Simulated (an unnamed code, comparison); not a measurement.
System: YRhAl (orthorhombic TiNiSi-type), space group Pnma (No. 62).

Computed with the unnamed code: density functional and related methods for the ideal system with static nuclei, beside a published experiment.

The measurement: powder XRD, Rietveld fit; arc-melted single-phase polycrystal.

Settings: LDA: 420 eV, k mesh 6×8×6, own relaxed cell; PBE: 420 eV, k mesh 6×8×6, own relaxed cell; PBE+D3(BJ): 420 eV, k mesh 6×8×6, own relaxed cell; PBEsol: 420 eV, k mesh 6×8×6, own relaxed cell; r2SCAN: 500 eV, k mesh 6×8×6, own relaxed cell.

What does the calculation give for the lattice constant c (Pnma, standard setting) by several levels of theory beside the measured value? The cases: LDA; PBE; PBE+D3(BJ); PBEsol; r2SCAN.

The measured value is 7.9286 ± 0.0008 Å. Nearest: r2SCAN. From nearest to farthest: r2SCAN 7.934 (+0.1 %); PBE 7.957 (+0.4 %); PBEsol 7.876 (−0.7 %); PBE+D3(BJ) 7.871 (−0.7 %); LDA 7.802 (−1.6 %) (values in Å). The measurement lies within the span of the levels: LDA falls short and PBE overshoots, the usual pattern of over- and underbinding.

```tsv
source	lattice constant (Å)
LDA	7.802
PBE	7.957
PBE+D3(BJ)	7.871
PBEsol	7.876
r2SCAN	7.934
measured	7.929
```

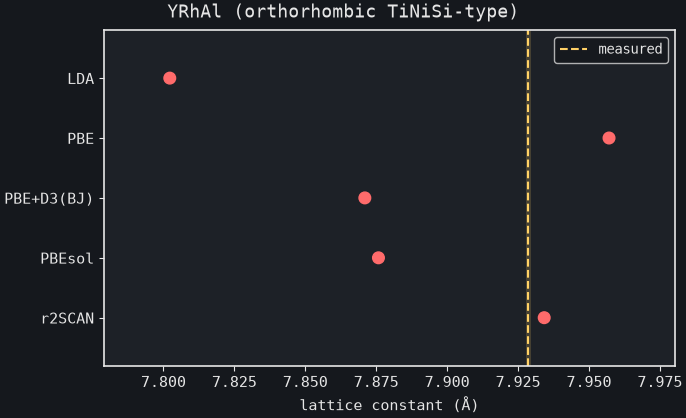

Note: about the measurement and the calculation: same axis in the same Pnma setting; measured presumably at room temperature, computed with static nuclei.

Timing: 6 of the runs behind this (unnamed code; inputs of 12 atoms) needed 5.4 s to 4.6 min of wall time each (median 2.4 min), on 4 threads of Intel Xeon Platinum 8259CL (Skylake/Cascade Lake). Of these: PBE single point, 5.4 s; PBEsol cell relaxation, 2.3 min; LDA cell relaxation, 2.4 min; r2SCAN cell relaxation, 4.6 min. Each time covers all that its run computed. The hosts were shared with other jobs. The unnamed code was a development build.
